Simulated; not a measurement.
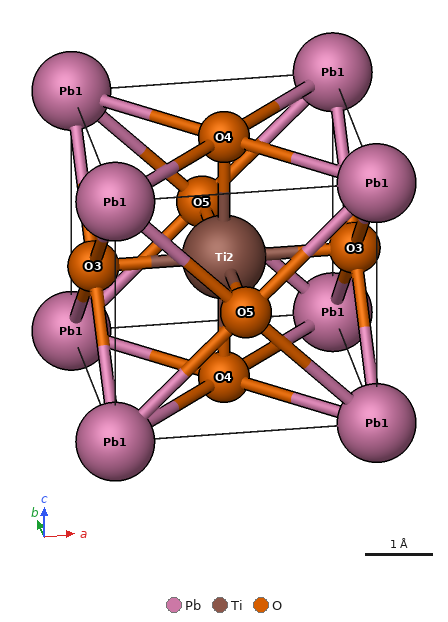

Fig. 1: The structure as given in the input (ball-and-stick view of the cell of the calculation, seen at an oblique angle; atoms are numbered from 1 in the order of the input).

## TiPbO$_{3}$: single-point calculation

The run: single-point calculation of TiPbO$_{3}$ (Pm-3m, 5 atoms in the cell). Method and program: DFT r2SCAN, scalar-relativistic, plane waves, PAW, no spin polarisation.

Figures and captions count atoms from 1; the log counts them from 0 in places.

Input
```yaml
crystal:
  lattice:
    - [3.9674017265, 0.0, 0.0]
    - [0.0, 3.9674017265, 0.0]
    - [0.0, 0.0, 3.9674017265]
  atoms:
    - { symbol: Pb, position: [0.0, 0.0, 0.0] }
    - { symbol: Ti, position: [0.5, 0.5, 0.5] }
    - { symbol: O, position: [0.0, 0.5, 0.5] }
    - { symbol: O, position: [0.5, 0.5, 0.0] }
    - { symbol: O, position: [0.5, 0.0, 0.5] }
basis:
  ecutwfc: 500
  ecutrho_ratio: 4
kpoints:
  mp_grid: { grid: [8, 8, 8] }
hamiltonian:
  xc: r2scan
scf:
  occupations: { method: gaussian, width: 0.05 }
output:
  forces: true
  stress: true
  eigenvalues: true
```

Command:
```bash
dft run input.yaml --threads 8 --pin off --max-ram 15360MiB --backend cpu --events-out ev --progress --plain --runs-dir out
```

Output
```
Engine: dft, x86_64-unknown-linux-gnu
Pseudopotentials: kind: paw
Pseudopotential: Pb, paw, valence charge 14, recommended cutoff 500 eV (meta_gga), Pb.paw
Pseudopotential: Ti, paw, valence charge 12, recommended cutoff 500 eV (meta_gga), Ti.paw
Pseudopotential: O, paw, valence charge 6, recommended cutoff 500 eV (meta_gga), O.paw
Functional definition: r2SCAN
  parameter k0 = 0.174
  parameter k1 = 0.065
  parameter a1 = 4.9479
  exchange = r2scan_x(k0 = k0, k1 = k1, a1 = a1)
  correlation = r2scan_c
Crystal: 5 atoms, lattice volume = 62.448 Å³
Basis set: ecut = 500 eV, 1575 PW (Γ), exchange–correlation on 120×120×120 points (64 copies of the dense FFT grid, shifted against one another)
Bands: 27, of which v1, the nominal top of the filled ones, is band 22 counted from 1 (21 counted from 0)
Symmetry: 48 space group operations
Space group: Pm-3m (ITA 221), of the structure as read, at distance tolerance 4.0e-5 Å
k-points: 35 of 512
Non-local potential: Pb, projectors of the file, l = 0: 2, l = 1: 2, l = 2: 2, l = 3: 2
Non-local potential: Ti, projectors of the file, l = 0: 3, l = 1: 2, l = 2: 3, l = 3: 1
Non-local potential: O, projectors of the file, l = 0: 2, l = 1: 2, l = 2: 1
PAW form: soft (Blöchl's): semilocal exchange-correlation on the pseudo side does not see the compensation charge
PAW frozen core: Pb, regenerated for the run's functional (the file was generated under x = pbe(κ = 0.804, μ = 0.2195149727645171), c = pbe(β = 0.06672455060314922))
PAW frozen core: Ti, regenerated for the run's functional (the file was generated under x = pbe(κ = 0.804, μ = 0.2195149727645171), c = pbe(β = 0.06672455060314922))
PAW frozen core: O, regenerated for the run's functional (the file was generated under x = pbe(κ = 0.804, μ = 0.2195149727645171), c = pbe(β = 0.06672455060314922))
PAW one-centre angular grid: Pb, 590 points (default); XC on 160 Gauss nodes
PAW one-centre angular grid: Ti, 590 points (default); XC on 160 Gauss nodes
PAW one-centre angular grid: O, 302 points (default); XC on 160 Gauss nodes
Initial density: superposition of atomic densities (neutral atoms: chi_scale 0, normalization atom), corrected by the library's trained network
Initial wavefunctions: pseudopotential atomic-orbital guess
Functional: x = r2scan, c = r2scan; τ floored in thin density (d = 2e-4 eV/Å³)
SCF iter   1: F=—  HF=-16135.714609 eV  |F-HF|=—  |Δ(HF+E_count)|=         —  Δρ=2.15e-2  dr2=3.48e-1  dr2_τ=2.20e-1  ethr=1.77e-3  ⟨swp⟩=6.4  Hψ=4519  notcnv=0
preconditioner: auto → Resta (q_TF=auto, 2.574 Å⁻¹)  ε∞=5.4  [insulator: Δε(μ)=2.422 eV  Ē_g=13.469 eV  σ=0.050 eV  W_gap=1.00  n_scr=18 (ndim 8)  ℏωp=28.2 eV  f_vac=0.000  D(μ)=0.00/eV (n_scr^D=0)  ε∞_Penn≈5.4]
SCF iter   2: F=—  HF=-16135.745368 eV  |F-HF|=—  |Δ(HF+E_count)|=   3.08e-2  Δρ=1.02e-2  dr2=3.52e-2  dr2_τ=1.75e-2  ethr=7.91e-4  ⟨swp⟩=3.1  Hψ=2123  notcnv=0  defer=35
SCF iter   3: F=—  HF=-16135.741363 eV  |F-HF|=—  |Δ(HF+E_count)|=   4.01e-3  Δρ=3.61e-3  dr2=4.90e-3  dr2_τ=3.65e-4  ethr=8.00e-5  ⟨swp⟩=2.1  Hψ=1461  notcnv=0  defer=35
SCF iter   4: F=—  HF=-16135.741091 eV  |F-HF|=—  |Δ(HF+E_count)|=   2.72e-4  Δρ=1.35e-3  dr2=6.85e-4  dr2_τ=1.27e-4  ethr=1.11e-5  ⟨swp⟩=2.3  Hψ=1429  notcnv=0  defer=35
SCF iter   5: F=—  HF=-16135.741033 eV  |F-HF|=—  |Δ(HF+E_count)|=   5.79e-5  Δρ=2.08e-4  dr2=2.24e-5  dr2_τ=2.21e-6  ethr=1.56e-6  ⟨swp⟩=2.2  Hψ=1304  notcnv=0  defer=35
SCF iter   6: F=—  HF=-16135.741040 eV  |F-HF|=—  |Δ(HF+E_count)|=   7.00e-6  Δρ=5.87e-5  dr2=2.24e-6  dr2_τ=1.52e-7  ethr=5.10e-8  ⟨swp⟩=2.4  Hψ=1500  notcnv=0  defer=34
SCF iter   7: F=—  HF=-16135.741040 eV  |F-HF|=—  |Δ(HF+E_count)|=   2.32e-7  Δρ=1.67e-5  dr2=1.86e-7  dr2_τ=1.08e-8  ethr=5.08e-9  ⟨swp⟩=2.8  Hψ=1689  notcnv=0  defer=34
SCF iter   8: F=-16135.741040 eV  HF=-16135.741040 eV  |F-HF|=3.04e-8  |Δ(HF+E_count)|=   1.26e-9  Δρ=7.30e-6  dr2=3.73e-8  dr2_τ=1.31e-9  ethr=2.27e-10  ⟨swp⟩=9.2  Hψ=3393  notcnv=0
SCF 1 converged in 8 iterations: F = -16135.741040 eV  dr2 = 3.73e-8
  greatest PAW one-centre occupation: 1.000 electrons in one spin orbital (limit 2), on the Ti atom at site 1 (counted from 0), in its partial waves of l = 0
SCF converged after 8 iterations
Free energy (F): -16135.741040 eV
Harris-Foulkes:  -16135.741040 eV  (|F-HF|=3.04e-8)
Internal energy: -16135.741040 eV  (E = F + TS)
E sigma→0 (E₀):  -16135.741040 eV
Fermi energy:    11.185071 eV
--- Per-component energies (eV) ---
  E_band       = -204.865205
  E_kinetic    = 1085.270267
  E_local      = -2588.751504  (includes V_loc(G=0)·N_el)
  E_nonlocal   = 494.119306
  E_hartree    = 991.797478
  E_xc         = -524.993495
  E_vxc        = -599.017186  (∫ρ·V_xc dr)
  E_paw        = -11961.739046  (= ΣΔE_a)
  E_vpaw       = -619.947780  (= ΣTr[D̂ρ^β])
  E_aug_tail   = 0.003215  (compensation charges beyond the density's cutoff)
  E_vtau       = 39.863582  (kinetic-family band-sum trace: ∫τ·v_τ [+ j·A + Jᵃ·Aᵃ] dr)
  E_ewald      = -3632.063484
  E_core_change = 0.616223  (= ΣΔE_core)
  E_smearing   = -0.000000  (= −TS)
  E_closure    = 0.000000  (closes the sum)
  Σ components = -16135.741040   (vs F -16135.741040, Δ=0.00e0)
--- Forces (eV/Å), atoms counted from 1 ---
  atom   1  Pb    -0.00000000    -0.00000000    -0.00000000
  atom   2  Ti     0.00000000    -0.00000000     0.00000000
  atom   3  O      0.00000000     0.00000000     0.00000000
  atom   4  O      0.00000000     0.00000000     0.00000000
  atom   5  O      0.00000000    -0.00000000     0.00000000
  max |Σ_I F_I| component: 8.85e-29 eV/Å
--- Stress (GPa, compression-positive) ---
       -4.485243      -0.000000       0.000000
       -0.000000      -4.485243       0.000000
        0.000000       0.000000      -4.485243
  P = ⅓ Tr σ = -4.4852 GPa (-44.852 kbar)
--- Band table (eV; the first three rows and the last of 35) ---
  k-point 0: bands = ["-49.0304", "-24.1769", "-24.1769", "-24.1769", "-8.6752", "-7.6174", "-7.6174", "-5.9215", "-5.9215", "-5.9215", "-5.8373", "-5.8373", "4.3120", "6.3304", "6.3304", "6.3304", "8.6993", "8.6993", "8.6993", "9.1824", "9.1824", "9.1824", "12.1586", "12.1586", "12.1586", "14.1726", "14.1726"]
  k-point 1: bands = ["-49.0302", "-24.1861", "-24.1766", "-24.1766", "-8.6071", "-7.5973", "-7.5909", "-5.9274", "-5.9274", "-5.9211", "-5.8613", "-5.8328", "4.0027", "6.3936", "6.3936", "6.5396", "8.5571", "8.5571", "8.6654", "8.9229", "9.1270", "9.1270", "12.1596", "12.4352", "12.4352", "14.1730", "14.6320"]
  k-point 2: bands = ["-49.0299", "-24.2081", "-24.1758", "-24.1758", "-8.4389", "-7.5462", "-7.5255", "-5.9416", "-5.9416", "-5.9217", "-5.9200", "-5.8222", "3.4884", "6.3928", "6.5720", "6.5720", "8.1470", "8.1470", "8.5857", "9.0063", "9.1265", "9.1265", "12.1619", "13.0227", "13.0227", "14.1741", "15.3487"]
  k-point 34: bands = ["-49.0273", "-24.2337", "-24.2337", "-24.2337", "-7.4467", "-7.4467", "-7.4467", "-5.8842", "-5.8842", "-5.6307", "-5.6307", "-5.6307", "4.5824", "4.8679", "4.8679", "4.8679", "5.2407", "5.7247", "5.7247", "9.8275", "9.8275", "9.8275", "14.1109", "14.1109", "14.1109", "17.3866", "17.3866"]
```

Summary

| quantity | value |
| --- | --- |
| outcome | converged |
| space group (tolerance 0.01 Å) | Pm-3m (221) |
| electrons treated | 44 |
| free energy | −16135.7410 eV |
| Fermi energy | 11.185 eV |
| gap on the k-point mesh | 1.95 eV |
| pressure | −4.49 GPa |
| largest force (length of the vector) | under 0.001 eV/Å |
| hardware | 8 threads of AMD EPYC (Zen 3), 189 GiB of memory available, shared host |
| wall time | 3.4 s (CPU time 16 s) |
| peak memory | 0.61 GiB |

Remarks

Spin–orbit coupling is left out, which matters for Pb.
